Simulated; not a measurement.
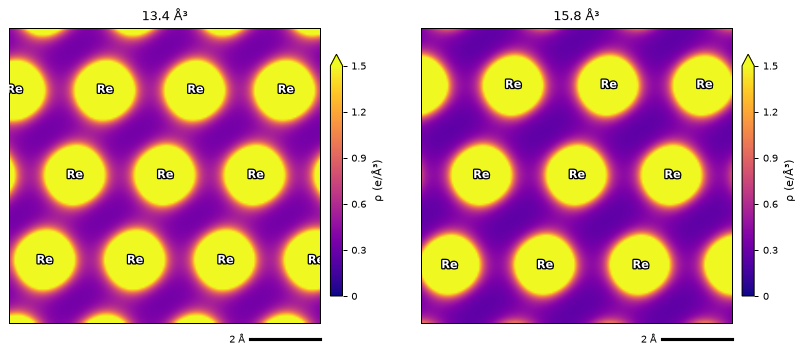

Re. The valence charge density (pseudo) of cells scaled evenly to different volumes (given per atom above each panel), on the (11̄0) plane of each (indices in the axes of the cell below), at one length scale and on one colour scale.

A generated structure, not necessarily the stable one; computed without spin polarisation.

These are results of an electronic-structure code, DFT, revPBE, plane waves (420 eV) with PAW, scalar-relativistic, not measurements.

In a PAW calculation such maps are meaningful between the atoms, not at the nuclei.

The largest cell:

```
CELL_PARAMETERS angstrom
-1.58125 1.58125 1.58125
1.58125 -1.58125 1.58125
1.58125 1.58125 -1.58125
ATOMIC_POSITIONS crystal
Re 0.00000 0.00000 0.00000
```

| volume (Å³/atom) | Re–Re contact in the plane (Å) | ρ at its midpoint (e/Å³) | pressure (GPa) | 
| --- | --- | --- | --- |
| 13.38 | 2.590 | 0.557 | 59.3 | 
| 13.99 | 2.629 | ? | ? | 
| 15.81 | 2.739 | 0.442 | −12.2 | 

> What values belong in the row with question marks?

Over the known rows ln ρ falls by 1.55 per Å of Re–Re distance (the line through the two), which gives 0.524 e/Å³ at 2.629 Å; the calculation gives 0.523 e/Å³. For the pressure, a straight line in volume between the neighbouring rows gives 41.4 GPa; the calculation gives 35.1, lower because pressure rises ever faster on compression.

Cost: 3 timed runs behind this (revPBE equation of state) took 0.9 to 0.98 s of wall time each, on 2 threads of Arm Neoverse V2. The hosts were shared, and the program was a development build.
